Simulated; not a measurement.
## Field-gradient calculation of TaSi2 (part 2 of 2)

TaSi2 (9 atoms in the cell); DFT, PBE, plane-wave PAW, default files, with spin-orbit coupling; cutoff 420 eV, 11×11×7 k-mesh, Fermi–Dirac smearing of 0.05 eV. It belongs to a series of runs on one base structure; here: spin-orbit coupling at the relaxed positions.

Geometry of the input (Å; fractional positions):
```
4.7839  0.0000  0.0000
-2.3920  4.1430  0.0000
0.0000  0.0000  6.5700
Ta 0.5000  0.0000  0.0000
Ta 0.5000  0.5000  0.6667
Ta 0.0000  0.5000  0.3333
Si 0.1590  0.3179  0.0000
Si 0.8410  0.1590  0.6667
Si 0.6821  0.8410  0.3333
Si 0.8410  0.6821  0.0000
Si 0.1590  0.8410  0.6667
Si 0.3179  0.1590  0.3333
```

**Output, continued**
```
  k-point 63: bands = ["-52.2916", "-52.2916", "-52.2851", "-52.2851", "-52.2831", "-52.2831", "-25.2742", "-25.2739", "-25.2667", "-25.2664", "-25.2433", "-25.2432", "-16.7513", "-16.7243", "-16.7184", "-16.7094", "-16.6784", "-16.6642", "-16.6323", "-16.6294", "-16.5596", "-16.5364", "-16.5285", "-16.5229", "4.4813", "4.5162", "4.8543", "4.9219", "5.2515", "5.2819", "5.9619", "5.9771", "6.4792", "6.5237", "7.4236", "7.4330", "9.6262", "9.6333", "10.0956", "10.1030", "10.5304", "10.5443", "11.0845", "11.0920", "12.1850", "12.2388", "12.3276", "12.3498", "12.4472", "12.4828", "12.6042", "12.7358", "12.7857", "12.8209", "12.8528", "12.8559", "14.1363", "14.1387", "14.5039", "14.5178", "14.9735", "15.0047", "15.1869", "15.2072", "16.2410", "16.2518", "16.8068", "16.8247", "16.9892", "17.0126", "17.4654", "17.4833", "17.7947", "17.8427", "18.0799", "18.1682", "18.3868", "18.4906", "18.5630", "18.6722", "18.7965", "18.8427"]
--- Löwdin populations: 9 sites ---
  site symbol       q [e]
     0     Ta     12.8535
     1     Ta     12.8535
     2     Ta     12.8535
     3     Si      3.9672
     4     Si      3.9672
     5     Si      3.9672
     6     Si      3.9672
     7     Si      3.9672
     8     Si      3.9672
  spilling = 0.010102 (of n_electrons = 63.000000)
```

**File rho_z.tsv**
```
# z_ang	rho[e/angstrom^3]	m_x[e/angstrom^3]	m_y[e/angstrom^3]	m_z[e/angstrom^3]	m_norm[e/angstrom^3]
# format = dft-planar-average/11
# lattice	4.783900464	-0.000000000	0.000000000
# lattice	-2.391950232	4.142979331	0.000000000
# lattice	0.000000000	0.000000000	6.570000000
# sites	9
# site	73	2.391950232	-0.000000000	0.000000000
# site	73	1.195975116	2.071489665	4.380000000
# site	73	-1.195975116	2.071489665	2.190000000
# site	14	0.000000000	1.317218848	0.000000000
# site	14	3.643155479	0.658609424	4.380000000
# site	14	1.251205247	3.484369907	2.190000000
# site	14	2.391950232	2.825760482	0.000000000
# site	14	-1.251205247	3.484369907	4.380000000
# site	14	1.140744985	0.658609424	2.190000000
0.000000	6.739588e-1	0.000000e0	0.000000e0	0.000000e0	0.000000e0
0.146000	6.643566e-1	0.000000e0	0.000000e0	0.000000e0	0.000000e0
0.292000	6.276885e-1	0.000000e0	0.000000e0	0.000000e0	0.000000e0
0.438000	5.561145e-1	0.000000e0	0.000000e0	0.000000e0	0.000000e0
0.584000	4.624772e-1	0.000000e0	0.000000e0	0.000000e0	0.000000e0
0.730000	3.750601e-1	0.000000e0	0.000000e0	0.000000e0	0.000000e0
0.876000	3.159602e-1	0.000000e0	0.000000e0	0.000000e0	0.000000e0
1.022000	2.899839e-1	0.000000e0	0.000000e0	0.000000e0	0.000000e0
1.168000	2.899839e-1	0.000000e0	0.000000e0	0.000000e0	0.000000e0
1.314000	3.159602e-1	0.000000e0	0.000000e0	0.000000e0	0.000000e0
1.460000	3.750601e-1	0.000000e0	0.000000e0	0.000000e0	0.000000e0
1.606000	4.624772e-1	0.000000e0	0.000000e0	0.000000e0	0.000000e0
1.752000	5.561145e-1	0.000000e0	0.000000e0	0.000000e0	0.000000e0
1.898000	6.276885e-1	0.000000e0	0.000000e0	0.000000e0	0.000000e0
2.044000	6.643566e-1	0.000000e0	0.000000e0	0.000000e0	0.000000e0
2.190000	6.739588e-1	0.000000e0	0.000000e0	0.000000e0	0.000000e0
2.336000	6.643566e-1	0.000000e0	0.000000e0	0.000000e0	0.000000e0
2.482000	6.276885e-1	0.000000e0	0.000000e0	0.000000e0	0.000000e0
2.628000	5.561145e-1	0.000000e0	0.000000e0	0.000000e0	0.000000e0
2.774000	4.624772e-1	0.000000e0	0.000000e0	0.000000e0	0.000000e0
2.920000	3.750601e-1	0.000000e0	0.000000e0	0.000000e0	0.000000e0
3.066000	3.159602e-1	0.000000e0	0.000000e0	0.000000e0	0.000000e0
3.212000	2.899839e-1	0.000000e0	0.000000e0	0.000000e0	0.000000e0
3.358000	2.899839e-1	0.000000e0	0.000000e0	0.000000e0	0.000000e0
3.504000	3.159602e-1	0.000000e0	0.000000e0	0.000000e0	0.000000e0
3.650000	3.750601e-1	0.000000e0	0.000000e0	0.000000e0	0.000000e0
3.796000	4.624772e-1	0.000000e0	0.000000e0	0.000000e0	0.000000e0
3.942000	5.561145e-1	0.000000e0	0.000000e0	0.000000e0	0.000000e0
4.088000	6.276885e-1	0.000000e0	0.000000e0	0.000000e0	0.000000e0
4.234000	6.643566e-1	0.000000e0	0.000000e0	0.000000e0	0.000000e0
4.380000	6.739588e-1	0.000000e0	0.000000e0	0.000000e0	0.000000e0
4.526000	6.643566e-1	0.000000e0	0.000000e0	0.000000e0	0.000000e0
4.672000	6.276885e-1	0.000000e0	0.000000e0	0.000000e0	0.000000e0
4.818000	5.561145e-1	0.000000e0	0.000000e0	0.000000e0	0.000000e0
4.964000	4.624772e-1	0.000000e0	0.000000e0	0.000000e0	0.000000e0
5.110000	3.750601e-1	0.000000e0	0.000000e0	0.000000e0	0.000000e0
5.256000	3.159602e-1	0.000000e0	0.000000e0	0.000000e0	0.000000e0
5.402000	2.899839e-1	0.000000e0	0.000000e0	0.000000e0	0.000000e0
5.548000	2.899839e-1	0.000000e0	0.000000e0	0.000000e0	0.000000e0
5.694000	3.159602e-1	0.000000e0	0.000000e0	0.000000e0	0.000000e0
5.840000	3.750601e-1	0.000000e0	0.000000e0	0.000000e0	0.000000e0
5.986000	4.624772e-1	0.000000e0	0.000000e0	0.000000e0	0.000000e0
6.132000	5.561145e-1	0.000000e0	0.000000e0	0.000000e0	0.000000e0
6.278000	6.276885e-1	0.000000e0	0.000000e0	0.000000e0	0.000000e0
6.424000	6.643566e-1	0.000000e0	0.000000e0	0.000000e0	0.000000e0
```

**File v_z.tsv**
```
# z_ang	v_es[eV]	v_tot[eV]	b_x[eV]	b_y[eV]	b_z[eV]
# format = dft-planar-average/11
# xc	pbe
# density_cutoff_ev	1680
# datasets	Ta=:simpson_from_first_knot:soft	Si=:simpson_from_first_knot:soft
# lattice	4.783900464	-0.000000000	0.000000000
# lattice	-2.391950232	4.142979331	0.000000000
# lattice	0.000000000	0.000000000	6.570000000
# sites	9
# site	73	2.391950232	-0.000000000	0.000000000
# site	73	1.195975116	2.071489665	4.380000000
# site	73	-1.195975116	2.071489665	2.190000000
# site	14	0.000000000	1.317218848	0.000000000
# site	14	3.643155479	0.658609424	4.380000000
# site	14	1.251205247	3.484369907	2.190000000
# site	14	2.391950232	2.825760482	0.000000000
# site	14	-1.251205247	3.484369907	4.380000000
# site	14	1.140744985	0.658609424	2.190000000
0.000000	-4.053167e0	-1.795428e1	0.000000e0	0.000000e0	0.000000e0
0.146000	-3.233531e0	-1.698340e1	0.000000e0	0.000000e0	0.000000e0
0.292000	-9.456014e-1	-1.424563e1	0.000000e0	0.000000e0	0.000000e0
0.438000	2.369156e0	-1.022227e1	0.000000e0	0.000000e0	0.000000e0
0.584000	6.065801e0	-5.770741e0	0.000000e0	0.000000e0	0.000000e0
0.730000	9.406071e0	-1.878734e0	0.000000e0	0.000000e0	0.000000e0
0.876000	1.171205e1	8.214437e-1	0.000000e0	0.000000e0	0.000000e0
1.022000	1.286151e1	2.194467e0	0.000000e0	0.000000e0	0.000000e0
1.168000	1.286151e1	2.194467e0	0.000000e0	0.000000e0	0.000000e0
1.314000	1.171205e1	8.214437e-1	0.000000e0	0.000000e0	0.000000e0
1.460000	9.406071e0	-1.878734e0	0.000000e0	0.000000e0	0.000000e0
1.606000	6.065801e0	-5.770741e0	0.000000e0	0.000000e0	0.000000e0
1.752000	2.369156e0	-1.022227e1	0.000000e0	0.000000e0	0.000000e0
1.898000	-9.456014e-1	-1.424563e1	0.000000e0	0.000000e0	0.000000e0
2.044000	-3.233531e0	-1.698340e1	0.000000e0	0.000000e0	0.000000e0
2.190000	-4.053167e0	-1.795428e1	0.000000e0	0.000000e0	0.000000e0
2.336000	-3.233531e0	-1.698340e1	0.000000e0	0.000000e0	0.000000e0
2.482000	-9.456014e-1	-1.424563e1	0.000000e0	0.000000e0	0.000000e0
2.628000	2.369156e0	-1.022227e1	0.000000e0	0.000000e0	0.000000e0
2.774000	6.065801e0	-5.770741e0	0.000000e0	0.000000e0	0.000000e0
2.920000	9.406071e0	-1.878734e0	0.000000e0	0.000000e0	0.000000e0
3.066000	1.171205e1	8.214437e-1	0.000000e0	0.000000e0	0.000000e0
3.212000	1.286151e1	2.194467e0	0.000000e0	0.000000e0	0.000000e0
3.358000	1.286151e1	2.194467e0	0.000000e0	0.000000e0	0.000000e0
3.504000	1.171205e1	8.214437e-1	0.000000e0	0.000000e0	0.000000e0
3.650000	9.406071e0	-1.878734e0	0.000000e0	0.000000e0	0.000000e0
3.796000	6.065801e0	-5.770741e0	0.000000e0	0.000000e0	0.000000e0
3.942000	2.369156e0	-1.022227e1	0.000000e0	0.000000e0	0.000000e0
4.088000	-9.456014e-1	-1.424563e1	0.000000e0	0.000000e0	0.000000e0
4.234000	-3.233531e0	-1.698340e1	0.000000e0	0.000000e0	0.000000e0
4.380000	-4.053167e0	-1.795428e1	0.000000e0	0.000000e0	0.000000e0
4.526000	-3.233531e0	-1.698340e1	0.000000e0	0.000000e0	0.000000e0
4.672000	-9.456014e-1	-1.424563e1	0.000000e0	0.000000e0	0.000000e0
4.818000	2.369156e0	-1.022227e1	0.000000e0	0.000000e0	0.000000e0
4.964000	6.065801e0	-5.770741e0	0.000000e0	0.000000e0	0.000000e0
5.110000	9.406071e0	-1.878734e0	0.000000e0	0.000000e0	0.000000e0
5.256000	1.171205e1	8.214437e-1	0.000000e0	0.000000e0	0.000000e0
5.402000	1.286151e1	2.194467e0	0.000000e0	0.000000e0	0.000000e0
5.548000	1.286151e1	2.194467e0	0.000000e0	0.000000e0	0.000000e0
5.694000	1.171205e1	8.214437e-1	0.000000e0	0.000000e0	0.000000e0
5.840000	9.406071e0	-1.878734e0	0.000000e0	0.000000e0	0.000000e0
5.986000	6.065801e0	-5.770741e0	0.000000e0	0.000000e0	0.000000e0
6.132000	2.369156e0	-1.022227e1	0.000000e0	0.000000e0	0.000000e0
6.278000	-9.456014e-1	-1.424563e1	0.000000e0	0.000000e0	0.000000e0
6.424000	-3.233531e0	-1.698340e1	0.000000e0	0.000000e0	0.000000e0
```

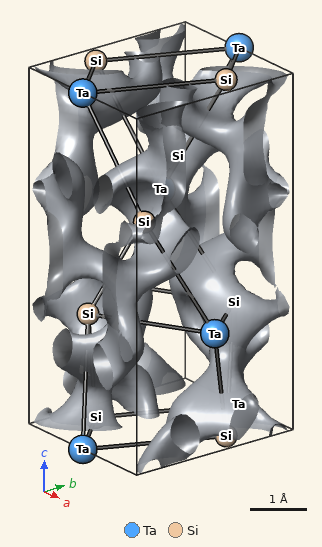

**Figure 1.** Isosurface of the ELF at 0.65 (grey), seen slightly off an axis. Core shells and regions of very low density are left out. Sticks mark near contacts. The outline is the cell set on symmetry axes. The ELF exceeds this value in channels that run through the cell in one direction, counted in one cell of 9 atoms. Along the contacts the grid gives the following. Si–Si (2.56 Å): the ELF peaks at about 0.75 between the atoms (a shared electron pair). Ta–Si (2.61 Å): the ELF is about 0.40 at the midpoint. The fields are those of the smooth PAW valence density.

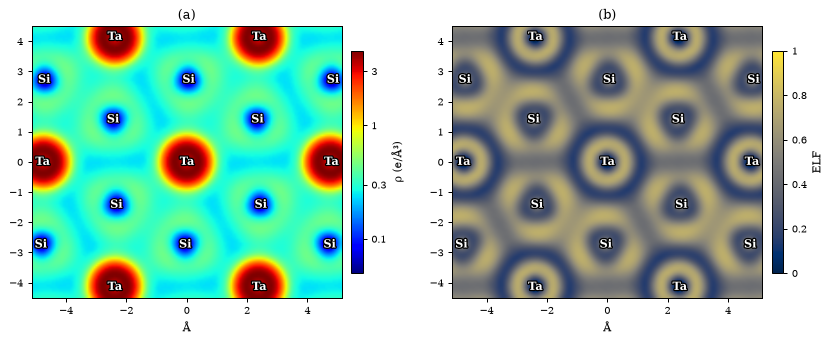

**Figure 2.** (a) valence charge density (pseudo); (b) electron localisation function on the (001) plane of the conventional cell. Si–Si (2.63 Å): ρ at the midpoint is about 0.33 e/Å³, a local maximum along the line; the ELF peaks at about 0.70 between the atoms. Ta–Si (2.73 Å): ρ is about 0.34 e/Å³ halfway; the ELF is about 0.40 at the midpoint. Ta–Si (2.83 Å): ρ at the midpoint is about 0.29 e/Å³; the ELF is about 0.40 at the midpoint. Away from the nuclei the density in this plane falls to 0.24 e/Å³ at its lowest. The strong features right at Ta lie inside the PAW spheres (semicore, d or f shells) and say nothing about bonding.

**Summary**

```tsv
quantity	value
outcome	converged
space group (tolerance 0.01 Å)	P6₄22 (181)
electrons treated	63
free energy	−33683.6031 eV
Fermi energy	15.203 eV
net moment of the cell	0.00 μB
integrated absolute moment	0.00 μB
pressure	2.37 GPa
field gradient V_zz (10²¹ V/m²)	Ta 6.61, Ta 6.61, Ta 6.61, Si −2.74, Si −2.74, Si −2.74, Si −2.74, Si −2.74 (the first 8 of 9 sites)
largest force (length of the vector)	0.005 eV/Å
hardware	4 threads of Intel Xeon (Sapphire Rapids), 64 GiB of memory available, shared host
wall time	56 s (CPU time 3.6 min)
peak memory	2 GiB
```
